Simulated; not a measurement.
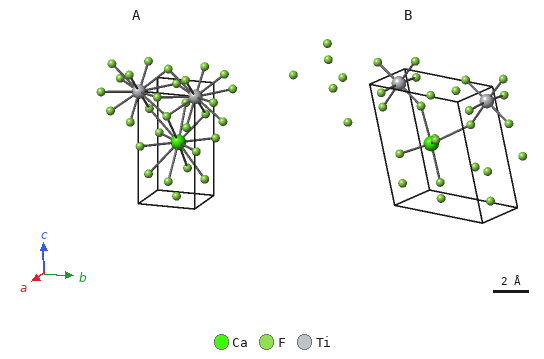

Two geometries of solid CaTiF$_{6}$ (built on the TaNbAl6-123 type type), drawn at one scale. One is the start of a relaxation, the other its converged end. Style: ball-and-stick. Shown: the cell of the calculation, slightly off an axis.

All numbers below come from an electronic-structure code, DFT, PBEsol, plane waves, PAW. Settings: plane-wave cutoff 420 eV; k-point mesh 6 × 6 × 4; occupations fermi dirac; smearing width 0.05 eV; no spin polarisation; cell and atoms relaxed; force threshold 0.01 eV/Å; at most 120 steps.

Which geometry has the lower energy?

Structure B is the relaxed one. Case: shaken. The largest move relative to the cell is that of the Ti atom, 1.74 Å along [−1 1 0]. Largest moves by element: Ti 1.74 Å, Ca 1.51 Å, F 1.41 Å. The drawn cell changes as follows: a 3.449 → 3.834 Å (+11.2 %), b 3.403 → 5.174 Å (+52.1 %), c 6.649 → 7.160 Å (+7.7 %), α 90.8° → 111.6°, β 89.9° → 90.0°, γ 90.0° → 111.7°; the volume changes by +55.2 %. Among the contacts that change: F–Ti 2.441 → 6.144 Å, Ca–F 2.396 → 5.506 Å, F–Ti 2.229 → 4.702 Å, F–Ti 2.454 → 4.801 Å. New near contacts form: Ca–F (4.11 → 2.57 Å). Near contacts open: Ca–F (2.40 → 5.51 Å), Ca–F (2.41 → 3.95 Å), Ca–F (2.55 → 3.67 Å), Ca–F (2.61 → 4.44 Å). Among the angles between lasting bonds that change: F–Ti–F 91.0° → 173.6°, Ti–F–Ti 91.0° → 173.6°, F–Ca–F 97.4° → 177.2°. The space group (tolerance 0.01 Å) goes from P1 (No. 1) to Cm (No. 8). Over 80 accepted moves (101 points after the start) the energy falls by 639 meV per atom. Largest force component: 2.2 eV/Å at the start, 0.00091 eV/Å at the end. The pressure goes from −2.72 to 0.01 GPa. The line search rejected the trial steps at points 30, 47, 49, 56, 67 of the run, counted from 0. At 16 points the geometry stayed and the basis and grid were re-selected for the new cell (energy shift of 53.1 meV per atom at most each time).

Timing: the PBEsol relaxation behind this (8 atoms in its input) took 11 min on 4 threads of Arm Neoverse V2, with a peak memory of 0.61 GiB. Command: `dft run input.yaml --threads 4 --pin off --max-ram 4608MiB --backend cpu --events-out ev --progress --plain --runs-dir out`. The host was shared, so the time is rough. The program was a development build.
